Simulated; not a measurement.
System: Al.

Calculation: a formula put on the sites of a structure type, uncorrected energy per atom over the elements' standard states (H N O F Cl as gases), plane-wave PAW DFT, cell and atoms relaxed at 0 K and 0 GPa, spin start parallel or as listed, metals to 4 meV/atom. Level: PBEsol, no spin polarisation.

wave cutoff 420 eV.

The names give the starting types; a cell can relax into another structure.

Predict the energy above the element's standard state of each starting structure type. The cases: alpha-gallium type; black phosphorus type; grey arsenic (A7); iodine type; simple cubic; beta-tin type; diamond type; samarium (9R); beta-tungsten (A15).

The same space group, volume and energy are reached by iodine type and grey arsenic (A7) (No. 225). The lowest are grey arsenic (A7) and iodine type, which are equal within what the calculation resolves; the next, samarium (9R), is 0.018 eV/atom higher. In rising order: grey arsenic (A7) (0.003), iodine type (0.003), samarium (9R) (0.021), beta-tungsten (A15) (0.083), black phosphorus type (0.142), alpha-gallium type (0.225), beta-tin type (0.303), simple cubic (0.404), diamond type (0.840), in eV/atom. The volume per atom, in Å³, is 20.01 for alpha-gallium type, 17.54 for black phosphorus type, 16.17 for grey arsenic (A7), 16.16 for iodine type, 19.72 for simple cubic, 18.78 for beta-tin type, 26.92 for diamond type, 16.30 for samarium (9R) and 16.58 for beta-tungsten (A15). The final space group number is 64 for alpha-gallium type, 69 for black phosphorus type, 225 for grey arsenic (A7), 225 for iodine type, 221 for simple cubic, 141 for beta-tin type, 227 for diamond type, 166 for samarium (9R) and 223 for beta-tungsten (A15).

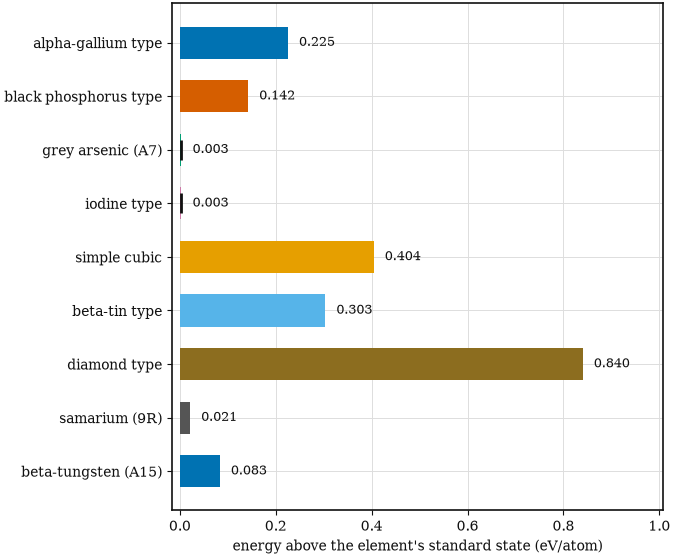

Timing: 9 timed runs behind this (PBEsol cell relaxation) needed 3.9 s to 2.9 min of wall time each (median 22 s), on one thread (processor not recorded). The program was a development build.
